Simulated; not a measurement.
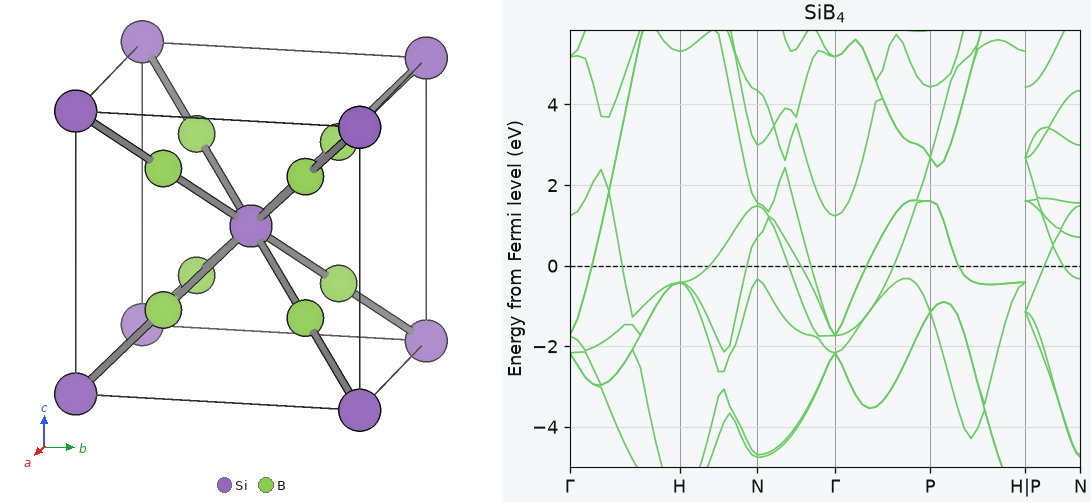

Band structure, beside the structure. Energies are counted from the Fermi level.

Calculation on SiB$_{4}$, space group Im-3m (No. 229), 5 atoms in the cell.

Method: DFT PBE, scalar-relativistic, plane waves, PAW, no spin polarisation, 12×12×12 k mesh, 420 eV cutoff, Gaussian smearing of 0.1 eV.

> Does this material conduct, going by its bands?

A metal: 4 bands cross the Fermi level along this path.

> Which levels at N lie nearest to the Fermi level?

At N the nearest levels lie 0.33 eV below and 0.70 eV above the Fermi level.

> On which lines of the path do bands cross the Fermi level?

Bands cross the Fermi level on every line of the path.

The structure is an invented one, so it need not be a known or stable phase.

The PBE single point behind this (5 atoms in its input) needed 40 s of wall time on one thread of Arm Neoverse V2, with a peak memory of 0.4 GiB. The host was shared, so the time is rough. The program was a development build.
